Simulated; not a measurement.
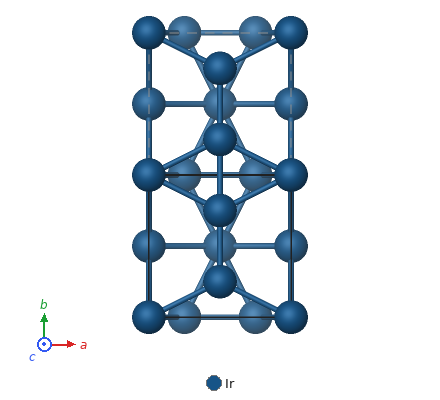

The structure, seen along [001]; the drawing may span several cells.

Given this structure, coordinates from a relaxation with DFT, revPBE, plane waves (420 eV) with PAW, scalar-relativistic; the starting structure was generated, so it need not be a known form of this composition, written in its standard cell:

Space group Pm-3n (No. 223). a = 4.961 Å, b = 4.961 Å, c = 4.961 Å, α = 90.00°, β = 90.00°, γ = 90.00°
| atom | site | symmetry | x | y | z |
| --- | --- | --- | --- | --- | --- |
| Ir | 2a | m-3. | 0.0000 | 0.0000 | 0.0000 |
| Ir | 6c | -4m.2 | 0.2500 | 0.0000 | 0.5000 |

**Predict the [001] zone-axis pattern (200 kV, kinematic, B = 0.8 Å²).**

The spots form a square net with both shortest vectors at d = 4.96 Å, 90.0° apart. They are 1 0 0 (itself extinct) and 0 1 0 (itself extinct). The pattern has symmetry 4mm. A screw axis and a glide plane both extinguish reflections such as 0 1 0, 1 0 0, 0 3 0; reflections such as 1 4 0, 4 -1 0 are allowed by the space group but vanish because the atoms sit on special positions; reflections such as 1 -1 0, 1 1 0, 2 -2 0 are allowed by the space group alone, but for these atoms absent or too weak to see.

Strongest reflections with d > 1.52 Å, one of each family (|F|² from tabulated Gaussian fits of the electron scattering factors, times a small damping for the curvature of the Ewald sphere):

| hkl | d (Å) | I (strongest = 100) |
| --- | --- | --- |
| 2 0 0 | 2.480 | 100 |
| 2 1 0 | 2.219 | 84 |

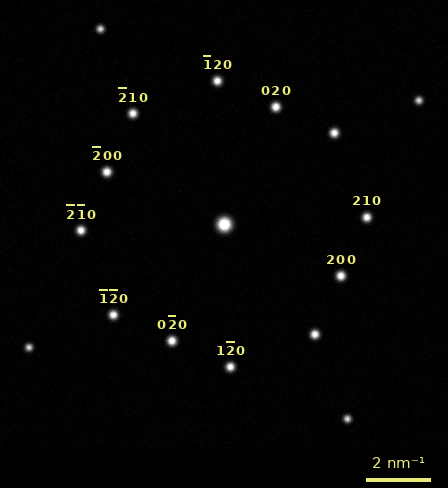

Calculated pattern, seen from the source side with [001] pointing towards the source.

Timing: the revPBE relaxation behind this (8 atoms in its input) took 11 s of wall time on 4 threads of Arm Neoverse V2, with a peak memory of 0.53 GiB. Command: `dft run input.yaml --threads 4 --pin off --max-ram 8192MiB --backend cpu --events-out ev --progress --plain --runs-dir out`. The host was shared, so the time is rough. The program was a development build.
